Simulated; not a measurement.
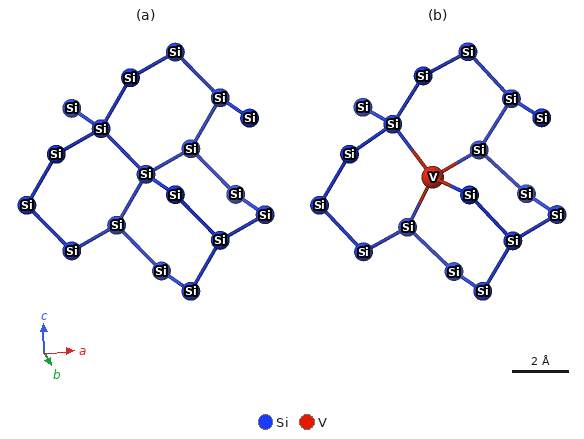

Left: perfect Si. Right: the same region with one point defect, after relaxing the atoms in a supercell of 64 sites. The picture is a ball-and-stick view of the atoms within 4.6 Å of one point, in a slice 4.2 Å thick across the line of sight, seen from a free direction.

The calculation used DFT, PBEsol, PAW, plane waves. (plane-wave cutoff 420 eV; k-point mesh 1 × 1 × 1; mesh shifted by (0.25, 0.25, 0.25); collinear spin) Fermi-Dirac smearing of 0.01 eV. The axes drawn are those of the host's conventional cell.

### What kind of defect was made?

A silicon atom is replaced by vanadium.

The charge state of the cell is 0.

### What does the relaxation do around it?

In the host the Si atom has 4 Si at 2.35 Å; the V atom ends with 4 Si at 2.39 to 2.46 Å. Of the host's atoms, a silicon atom moves furthest from its site, by 0.17 Å. The V atom itself moves about 0.28 Å from where it was put, the exact value depending on how a shift of the host is counted. The cell's net moment is 1.00 μB.

The PBEsol relaxation behind this (64 atoms in its input) needed 2.8 min on 7 threads of Arm Neoverse V2. The machine was shared, so the time is rough. The program was a development build.
